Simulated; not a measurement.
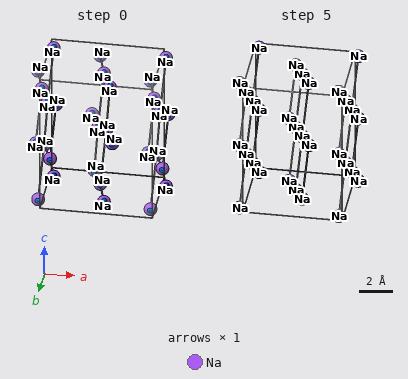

The structure of a crystal of Na (built on the iodine_64 type) (coarse preliminary run) before (left) and after (right) a relaxation, at one scale. The blue arrows give the displacements (the part carried along by the change of the cell is left out), at their true length.

Style: ball-and-stick. Shown: the conventional cell (2 times the calculation's cell), from a free direction. Lengths and directions refer to the drawn axes.

Case: iodine type (Cmce, No. 64).

These are results of an electronic-structure code, DFT PBEsol, scalar-relativistic, plane waves, PAW, not measurements.

The input:
```yaml
crystal:
  lattice:
    - [3.5168155711, -2.3243460598, 0.0]
    - [3.5168155711, 2.3243460598, 0.0]
    - [0.0, 0.0, 9.4815868465]
  atoms:
    - { symbol: Na, position: [0.85, 0.15, 0.117] }
    - { symbol: Na, position: [0.65, 0.35, 0.617] }
    - { symbol: Na, position: [0.15, 0.85, 0.883] }
    - { symbol: Na, position: [0.35, 0.65, 0.383] }
basis:
  ecutwfc: 420
kpoints:
  mp_grid: { grid: [4, 4, 2] }
hamiltonian:
  xc: pbesol
scf:
  occupations: { method: gaussian, width: 0.1 }
  lower_state_search: "off"
output:
  forces: true
  stress: true
  eigenvalues: true
relax:
  adjacent_minimum: "off"
  f_tol: 0.04
  max_steps: 70
  cell: { stress_tol: 0.4 }
```

Summarise the run.

The largest moves relative to the cell, 0.51 Å, are those of Na1, Na2, Na3 and Na4. Na1 goes roughly along +b. The volume changes by −6.4 %, with a 7.034 → 6.210 Å (−11.7 %), b 4.649 → 5.081 Å (+9.3 %), c 9.482 → 9.194 Å (−3.0 %). Near-neighbour distances that change, for instance: Na1–Na3 2.621 → 3.420 Å, Na1–Na3 (another image) 3.938 → 3.430 Å. Among the angles between lasting bonds that change: Na3–Na1–Na4 105.2° → 84.4°, Na3–Na1–Na4 169.5° → 179.9°, Na4–Na1–Na4 85.3° → 95.7°. The space group (tolerance 0.01 Å) goes from Cmce (No. 64) to Fmmm (No. 69). Over 4 accepted moves (5 points after the start) the energy falls by 0.698 eV per cell of the calculation. The largest force component goes from 0.58 to 0.0031 eV/Å. Pressure: 0.25 GPa at the start and 0.06 GPa at the end. The SCF was repeated once at an unchanged geometry on a basis and grid sized afresh for the cell, which shifted the energy by 0.3 meV per cell of the calculation at most. The run took roughly 14 core-seconds on a shared host.

Limits of the set-up: the k-point mesh may be coarse for a cell with partly filled bands.
